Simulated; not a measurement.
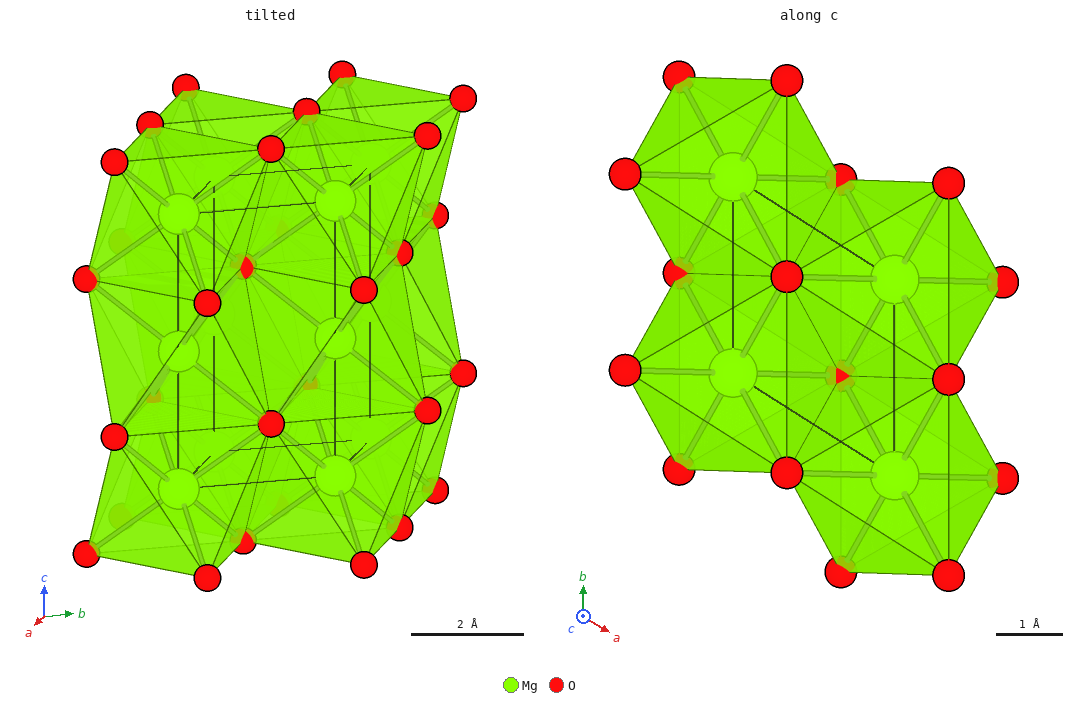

The structure above is drawn in polyhedral style and viewed slightly off an axis and along the c axis. One unit cell is framed, with atoms on its boundary repeated. A few atoms beyond the faces are included.

MgO, a = 2.924 Å, b = 2.994 Å, c = 5.092 Å, α = 90.00°, β = 90.00°, γ = 122.39°. Strictly the space group is P2_1/m (No. 11, within 0.01 Å). It is a distorted form of a primitive hexagonal structure, space group P6_3/mmc (No. 194) within 0.25 Å: nickel arsenide (NiAs) type. The cell started as a structure type filled with these elements by a generator (whether the compound takes this form wasn't checked). The cell was then strained or its atoms displaced on purpose. The program was used for an electronic-structure calculation on it.

This one geometry was computed with an electronic-structure code (DFT, plane waves, PAW) at three levels of theory: HSE06, PBE and r2SCAN. It was relaxed with r2SCAN and then strained.

> Which level gives the highest pressure at this volume, and what does that say about its equilibrium volume?

Highest: PBE (6.1 GPa), which points to the largest equilibrium volume. Lowest, with the smallest volume: HSE06 (0.1 GPa) and r2SCAN (0.5 GPa). Levels within 0.5 GPa of each other can't be told apart.

> How does the band gap change with the level of theory?

PBE: a gap of 4.32 eV, direct; r2SCAN: a gap of 5.19 eV, direct; HSE06: a gap of 6.06 eV, direct.

> Collect the results in a table.

| level | cutoff (eV) | k-mesh of the run's cell | gap (eV) | pressure (GPa) |
| --- | --- | --- | --- | --- |
| HSE06 | 420 | 9×9×4 | 6.06 | 0.1 |
| PBE | 420 | 12×12×6 | 4.32 | 6.1 |
| r2SCAN | 500 | 12×12×6 | 5.19 | 0.5 |

Gaps are taken on the k-mesh, the band path or extra points of each run.

Wall time of the runs with 4 atoms in the input: PBE single point, 6.3 s; r2SCAN single point, 14 s; HSE06 single point, 2 min. They ran on 4 threads of Arm Neoverse N1. Launch command: `dft run input.yaml --threads 4 --pin off --max-ram 3686MiB --backend cpu --events-out ev --progress --plain --runs-dir out`. Each time covers all that its run computed. The hosts were shared, and the program was a development build.
